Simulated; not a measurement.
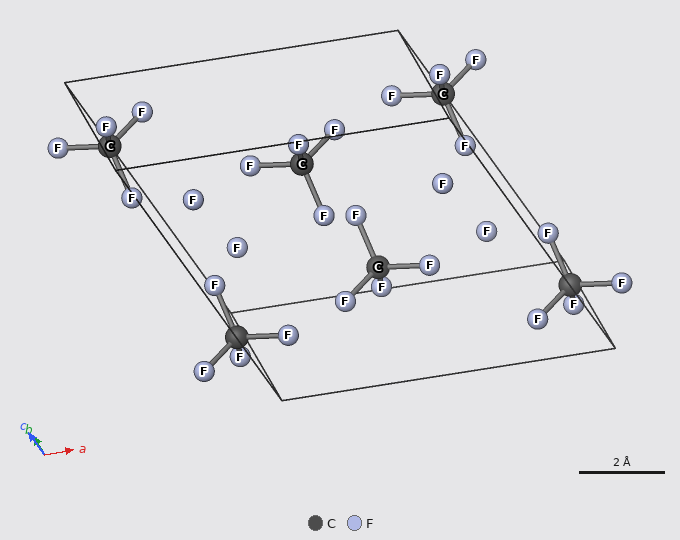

**Figure 1.** The input geometry (ball-and-stick view of the cell 2 times as large as that of the calculation, set on its symmetry axes, seen at an oblique angle; bonded neighbours outside the cell are drawn too).

# Field-gradient calculation of CF4

System: CF4 (C2/c, 10 atoms in the cell).
Method: DFT, r2SCAN, plane-wave PAW, default files, scalar-relativistic, no spin polarisation.

It belongs to a series of runs on one base structure; here: functional r2SCAN at the relaxed positions. Figures and captions count atoms from 1; the log counts them from 0 in places.

The input:
```yaml
crystal:
  lattice:
    - [4.1292085996, -2.0914402508, 0.0]
    - [4.1292085996, 2.0914402508, 0.0]
    - [-4.1177585202, 0.0, 7.1125039487]
  atoms:
    - { symbol: C, position: [0.9324719691, 0.0675280309, 0.25] }
    - { symbol: C, position: [0.0675280309, 0.9324719691, 0.75] }
    - { symbol: F, position: [0.2647590355, 0.0321455103, 0.2947651591] }
    - { symbol: F, position: [0.9678544897, 0.7352409645, 0.2052348409] }
    - { symbol: F, position: [0.7352409645, 0.9678544897, 0.7052348409] }
    - { symbol: F, position: [0.0321455103, 0.2647590355, 0.7947651591] }
    - { symbol: F, position: [0.2172304475, 0.713364158, 0.603515363] }
    - { symbol: F, position: [0.286635842, 0.7827695525, 0.896484637] }
    - { symbol: F, position: [0.7827695525, 0.286635842, 0.396484637] }
    - { symbol: F, position: [0.713364158, 0.2172304475, 0.103515363] }
kpoints:
  mp_grid: { grid: [7, 7, 4] }
scf:
  occupations: { method: fermi_dirac, width: 0.01 }
hamiltonian:
  xc: r2scan
  pseudopotentials: { kind: paw }
output:
  forces: true
  stress: true
  populations: true
  efg: { contact_densities: true }
```

Hardware: 1 thread of Arm Neoverse N1, 54 GiB of memory available, shared host.

Command:
```bash
dft run input.yaml --threads 1 --pin off --max-ram 3072MiB --backend cpu --events-out ev --progress --plain --runs-dir out
```

Log:
```
Engine: dft, aarch64-unknown-linux-gnu
Pseudopotentials: kind: paw
Pseudopotential: C, paw, valence charge 4, recommended cutoff 500 eV (meta_gga), C.paw
Pseudopotential: F, paw, valence charge 7, recommended cutoff 500 eV (meta_gga), F.paw
Functional definition: r2SCAN
  parameter k0 = 0.174
  parameter k1 = 0.065
  parameter a1 = 4.9479
  exchange = r2scan_x(k0 = k0, k1 = k1, a1 = a1)
  correlation = r2scan_c
Crystal: 10 atoms, lattice volume = 122.847 Å³
Basis set: ecut = 500 eV, 3129 PW (Γ), exchange–correlation on 144×144×240 points (64 copies of the dense FFT grid, shifted against one another)
Bands: 42, of which v1, the nominal top of the filled ones, is band 32 counted from 1 (31 counted from 0)
Symmetry: 4 space group operations
Space group: C2/c (ITA 15), of the structure as read, at distance tolerance 5.0e-5 Å
k-points: 60 of 196
Non-local potential: C, projectors of the file, l = 0: 2, l = 1: 2, l = 2: 1
Non-local potential: F, projectors of the file, l = 0: 2, l = 1: 2, l = 2: 1
PAW form: soft (Blöchl's): semilocal exchange-correlation on the pseudo side does not see the compensation charge
PAW frozen core: C, regenerated for the run's functional (the file was generated under x = pbe(κ = 0.804, μ = 0.2195149727645171), c = pbe(β = 0.06672455060314922))
PAW frozen core: F, regenerated for the run's functional (the file was generated under x = pbe(κ = 0.804, μ = 0.2195149727645171), c = pbe(β = 0.06672455060314922))
PAW one-centre angular grid: C, 302 points (default); XC on 239 of its mesh's 2573 points in the sphere
PAW one-centre angular grid: F, 302 points (default); XC on 160 Gauss nodes
Initial density: superposition of atomic densities (neutral atoms: chi_scale 0, normalization atom), corrected by the library's trained network
Initial wavefunctions: pseudopotential atomic-orbital guess
Functional: x = r2scan, c = r2scan; τ floored in thin density (d = 2e-4 eV/Å³)
SCF iter   1: F=—  HF=-6978.094226 eV  |F-HF|=—  |Δ(HF+E_count)|=         —  Δρ=1.33e-2  dr2=1.72e-1  dr2_τ=8.27e-1  ethr=1.77e-3  ⟨swp⟩=6.2  Hψ=10079  notcnv=0  defer=7
preconditioner: auto → Resta (q_TF=auto, 2.447 Å⁻¹)  ε∞=2.4  [insulator: Δε(μ)=10.528 eV  Ē_g=22.367 eV  σ=0.010 eV  W_gap=1.00  n_scr=30 (ndim 8)  ℏωp=26.8 eV  f_vac=0.238  D(μ)=0.00/eV (n_scr^D=0)  ε∞_Penn≈2.4]
SCF iter   2: F=—  HF=-6978.208083 eV  |F-HF|=—  |Δ(HF+E_count)|=   1.14e-1  Δρ=4.91e-3  dr2=9.60e-3  dr2_τ=5.77e-3  ethr=2.69e-4  ⟨swp⟩=3.0  Hψ=5645  notcnv=0  defer=120
SCF iter   3: F=—  HF=-6978.207991 eV  |F-HF|=—  |Δ(HF+E_count)|=   9.20e-5  Δρ=2.09e-3  dr2=2.26e-3  dr2_τ=3.74e-4  ethr=1.50e-5  ⟨swp⟩=2.8  Hψ=2959  notcnv=0  defer=120
SCF iter   4: F=—  HF=-6978.208080 eV  |F-HF|=—  |Δ(HF+E_count)|=   8.84e-5  Δρ=2.40e-4  dr2=5.33e-5  dr2_τ=6.22e-6  ethr=3.52e-6  ⟨swp⟩=3.0  Hψ=3887  notcnv=0  defer=120
SCF iter   5: F=—  HF=-6978.208375 eV  |F-HF|=—  |Δ(HF+E_count)|=   2.95e-4  Δρ=5.17e-5  dr2=1.66e-6  dr2_τ=4.55e-7  ethr=8.33e-8  ⟨swp⟩=2.2  Hψ=3575  notcnv=0  defer=120
SCF iter   6: F=—  HF=-6978.208378 eV  |F-HF|=—  |Δ(HF+E_count)|=   3.11e-6  Δρ=3.18e-5  dr2=6.49e-7  dr2_τ=6.82e-8  ethr=1.56e-10  ⟨swp⟩=10.7  Hψ=12415  notcnv=0
SCF iter   7: F=-6978.208378 eV  HF=-6978.208378 eV  |F-HF|=2.67e-8  |Δ(HF+E_count)|=   7.32e-8  Δρ=5.92e-6  dr2=2.39e-8  dr2_τ=3.66e-9  ethr=1.56e-10  ⟨swp⟩=4.0  Hψ=10113  notcnv=0
SCF 1 converged in 7 iterations: F = -6978.208378 eV  dr2 = 2.39e-8
  greatest PAW one-centre occupation: 0.937 electrons in one spin orbital (limit 2), on the F atom at site 9 (counted from 0), in its partial waves of l = 0
```

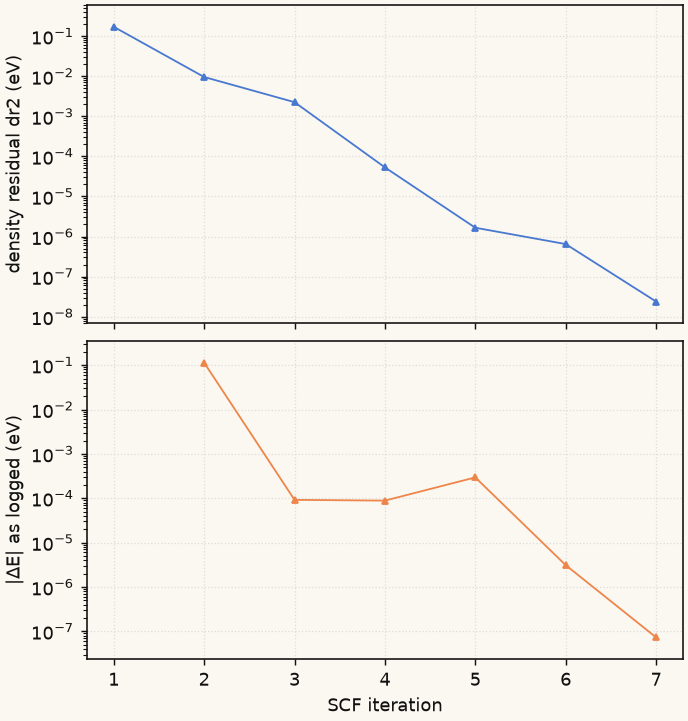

**Figure 2.** Convergence of the self-consistent field: density residual dr2 and size of the energy change against the SCF iteration. The residual falls at every step.

```
SCF converged after 7 iterations
Free energy (F): -6978.208378 eV
Harris-Foulkes:  -6978.208378 eV  (|F-HF|=2.67e-8)
Internal energy: -6978.208378 eV  (E = F + TS)
E sigma→0 (E₀):  -6978.208378 eV
Fermi energy:    2.132668 eV
--- Per-component energies (eV) ---
  E_band       = -708.907343
  E_kinetic    = 1833.961602
  E_local      = -6133.112591  (includes V_loc(G=0)·N_el)
  E_nonlocal   = 630.871354
  E_hartree    = 2249.407613
  E_xc         = -718.913469
  E_vxc        = -1050.124623  (∫ρ·V_xc dr)
  E_paw        = -1824.411278  (= ΣΔE_a)
  E_vpaw       = -566.612353  (= ΣTr[D̂ρ^β])
  E_aug_tail   = 0.008546  (compensation charges beyond the density's cutoff)
  E_vtau       = 77.287068  (kinetic-family band-sum trace: ∫τ·v_τ [+ j·A + Jᵃ·Aᵃ] dr)
  E_ewald      = -3015.719474
  E_core_change = -0.300680  (= ΣΔE_core)
  E_smearing   = -0.000000  (= −TS)
  E_closure    = 0.000000  (closes the sum)
  Σ components = -6978.208378   (vs F -6978.208378, Δ=0.00e0)
--- Forces (eV/Å), atoms counted from 1 ---
  atom   1  C     -0.00000000     0.00749993     0.00000000
  atom   2  C      0.00000000    -0.00749993    -0.00000000
  atom   3  F     -0.44395073     0.31759262    -0.13131992
  atom   4  F      0.44395073     0.31759262     0.13131992
  atom   5  F      0.44395073    -0.31759262     0.13131992
  atom   6  F     -0.44395073    -0.31759262    -0.13131992
  atom   7  F     -0.14130535     0.32555320     0.43935540
  atom   8  F      0.14130535     0.32555320    -0.43935540
  atom   9  F      0.14130535    -0.32555320    -0.43935540
  atom  10  F     -0.14130535    -0.32555320     0.43935540
  max |Σ_I F_I| component: 1.11e-16 eV/Å
--- Stress (GPa, compression-positive) ---
       -2.023032       0.000000      -0.002304
        0.000000      -1.996516      -0.000000
       -0.002306      -0.000000      -1.996940
  P = ⅓ Tr σ = -2.0055 GPa (-20.055 kbar)
--- PAW observables at the nuclei: V_zz in 10²¹ V/m², potentials from the cell's mean, atoms counted from 1 ---
  atom   1  C  V_zz =    -0.008780   η = 0.4172   by run symmetry: allowed
            electrostatic potential = -399.783273 V   contact ρ = 863.463929 e/Å³
  atom   2  C  V_zz =    -0.008780   η = 0.4172   by run symmetry: allowed
            electrostatic potential = -399.783273 V   contact ρ = 863.463929 e/Å³
  atom   3  F  V_zz =   +28.539668   η = 0.0071   by run symmetry: allowed
            electrostatic potential = -730.850921 V   contact ρ = 3122.275952 e/Å³
  atom   4  F  V_zz =   +28.539668   η = 0.0071   by run symmetry: allowed
            electrostatic potential = -730.850921 V   contact ρ = 3122.275952 e/Å³
  atom   5  F  V_zz =   +28.539668   η = 0.0071   by run symmetry: allowed
            electrostatic potential = -730.850921 V   contact ρ = 3122.275952 e/Å³
  atom   6  F  V_zz =   +28.539668   η = 0.0071   by run symmetry: allowed
            electrostatic potential = -730.850921 V   contact ρ = 3122.275952 e/Å³
  atom   7  F  V_zz =   +28.482340   η = 0.0035   by run symmetry: allowed
            electrostatic potential = -730.848655 V   contact ρ = 3122.292979 e/Å³
  atom   8  F  V_zz =   +28.482340   η = 0.0035   by run symmetry: allowed
            electrostatic potential = -730.848655 V   contact ρ = 3122.292979 e/Å³
  atom   9  F  V_zz =   +28.482340   η = 0.0035   by run symmetry: allowed
            electrostatic potential = -730.848655 V   contact ρ = 3122.292979 e/Å³
  atom  10  F  V_zz =   +28.482340   η = 0.0035   by run symmetry: allowed
            electrostatic potential = -730.848655 V   contact ρ = 3122.292979 e/Å³
--- Band table (eV; the first three rows and the last of 60) ---
  k-point 0: bands = ["-28.7877", "-28.6954", "-25.8200", "-25.7221", "-25.7193", "-25.7153", "-25.7045", "-25.6787", "-11.7138", "-11.4035", "-8.8779", "-8.8438", "-8.8202", "-8.8170", "-8.7196", "-8.7025", "-5.3754", "-5.2432", "-5.1989", "-5.0126", "-4.9471", "-4.3105", "-4.2147", "-4.0303", "-4.0031", "-3.9838", "-3.5912", "-3.4572", "-3.3659", "-3.3272", "-3.3215", "-3.1807", "7.3442", "10.1933", "10.4270", "10.7696", "11.3526", "11.4109", "11.6938", "11.7411", "12.6307", "12.6834"]
  k-point 1: bands = ["-28.7747", "-28.7094", "-25.8029", "-25.7293", "-25.7223", "-25.7094", "-25.7091", "-25.6860", "-11.6715", "-11.4524", "-8.8709", "-8.8433", "-8.8325", "-8.8232", "-8.7118", "-8.6982", "-5.3507", "-5.2718", "-5.1915", "-5.0251", "-4.8424", "-4.2580", "-4.2030", "-4.1615", "-4.0251", "-4.0119", "-3.5699", "-3.4754", "-3.3810", "-3.3769", "-3.2480", "-3.1780", "7.6161", "9.3299", "10.8441", "11.0017", "11.2493", "11.4763", "11.6295", "11.6883", "12.6100", "12.6131"]
  k-point 2: bands = ["-28.7425", "-28.7425", "-25.7631", "-25.7631", "-25.7179", "-25.7179", "-25.6980", "-25.6980", "-11.5652", "-11.5652", "-8.8534", "-8.8534", "-8.8365", "-8.8365", "-8.6993", "-8.6993", "-5.3036", "-5.3036", "-5.1409", "-5.1409", "-4.4983", "-4.4983", "-4.1876", "-4.1876", "-4.0509", "-4.0509", "-3.5211", "-3.5211", "-3.3929", "-3.3929", "-3.1930", "-3.1930", "8.3469", "8.3469", "11.0329", "11.0329", "11.4057", "11.4057", "11.5840", "11.5840", "12.5871", "12.5871"]
  k-point 59: bands = ["-28.6892", "-28.6892", "-25.8015", "-25.8015", "-25.7466", "-25.7466", "-25.7271", "-25.7271", "-11.4007", "-11.4007", "-8.8564", "-8.8564", "-8.6799", "-8.6799", "-8.6477", "-8.6477", "-5.3889", "-5.3889", "-5.2618", "-5.2618", "-4.7509", "-4.7509", "-4.3857", "-4.3857", "-4.1828", "-4.1828", "-3.3668", "-3.3668", "-3.2696", "-3.2696", "-3.1600", "-3.1600", "9.8867", "9.8867", "10.7333", "10.7333", "11.0493", "11.0493", "11.3601", "11.3601", "12.5568", "12.5568"]
--- Löwdin populations: 10 sites ---
  site symbol       q [e]
     0      C      2.8270
     1      C      2.8270
     2      F      7.2252
     3      F      7.2252
     4      F      7.2252
     5      F      7.2252
     6      F      7.2265
     7      F      7.2265
     8      F      7.2265
     9      F      7.2265
  spilling = 0.008422 (of n_electrons = 64.000000)
```

File populations.tsv:
```
# site	symbol	l	j	q
# orbitals = lowdin
# n_electrons = 64.000000
# spilling = 0.008422
0	C	0_2S	-	0.767246
0	C	1_2P	-	2.059710
1	C	0_2S	-	0.767246
1	C	1_2P	-	2.059710
2	F	0_2S	-	1.839015
2	F	1_2P	-	5.386212
3	F	0_2S	-	1.839015
3	F	1_2P	-	5.386212
4	F	0_2S	-	1.839015
4	F	1_2P	-	5.386212
5	F	0_2S	-	1.839015
5	F	1_2P	-	5.386212
6	F	0_2S	-	1.839649
6	F	1_2P	-	5.386888
7	F	0_2S	-	1.839649
7	F	1_2P	-	5.386888
8	F	0_2S	-	1.839649
8	F	1_2P	-	5.386888
9	F	0_2S	-	1.839649
9	F	1_2P	-	5.386888
```

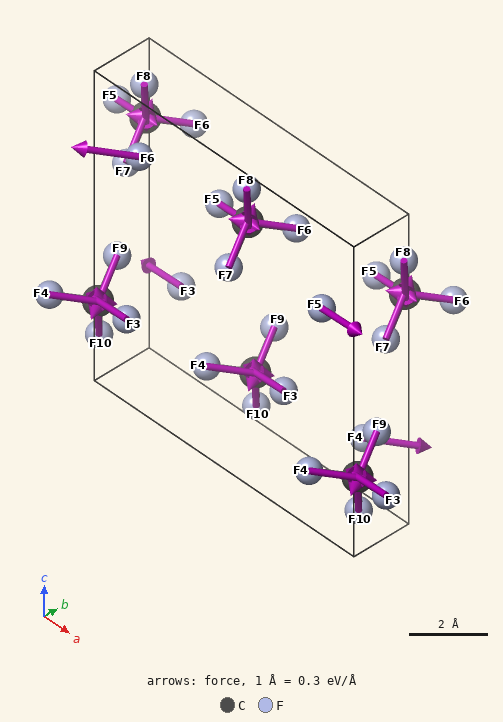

**Figure 3.** Forces on the atoms as pink arrows (ball-and-stick view of the cell 2 times as large as that of the calculation, set on its symmetry axes, seen slightly off an axis; bonded neighbours outside the cell are drawn too; atoms are numbered from 1 in the order of the input); the smallest are left out. The largest act on all 8 F atoms (0.56 eV/Å). The geometry is not a stationary point of this energy.

Summary:

```tsv
quantity	value
outcome	converged
space group (tolerance 0.01 Å)	C2/c (15)
electrons treated	64
free energy	−6978.2084 eV
Fermi energy	2.133 eV
gap on the k-point mesh	10.45 eV
pressure	−2.01 GPa
field gradient V_zz (10²¹ V/m²)	C −0.0088, C −0.0088, F 28.54, F 28.54, F 28.54, F 28.54, F 28.48, F 28.48 (the first 8 of 10 sites)
largest force (length of the vector)	0.565 eV/Å
wall time	97 s
peak memory	0.84 GiB
```
